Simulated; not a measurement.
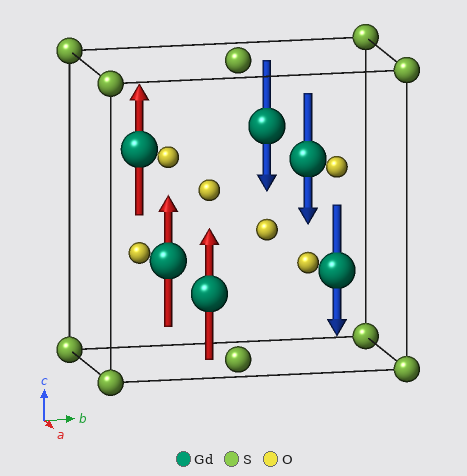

The crystal in a spheres-only representation, seen slightly off an axis. One cell (the run's own, in a reduced setting) is framed, with atoms on its boundary repeated. Arrows are the site magnetic moments above 0.25 μB (those induced on non-metal atoms are left out); longer means larger, and red and blue are up and down (without spin-orbit coupling the axis itself is arbitrary).

This is the state reached for Gd2SO2. Results below were computed with an electronic-structure code, DFT PBE, scalar-relativistic, plane waves, PAW; the settings were 420 eV cutoff, k-points about 0.23 Å⁻¹ apart, Gaussian smearing of 0.05 eV, collinear spins.

### What do the arrows say about the order?

Antiferromagnetic (within this cell). Site moments: 2 Gd +6.8 μB and 2 Gd −6.8 μB. The net spin moment of the whole cell is 0.0 μB.

The initial geometry was a structure type known for this compound. It was relaxed at fixed volume with DFT PBE, scalar-relativistic, plane waves, PAW.

Cost: the PBE fixed-volume relaxation behind this (10 atoms in its input) needed 1.7 min of wall time on 4 threads of Arm Neoverse V1, with a peak memory of 1.3 GiB. The host was shared, and the program was a development build.
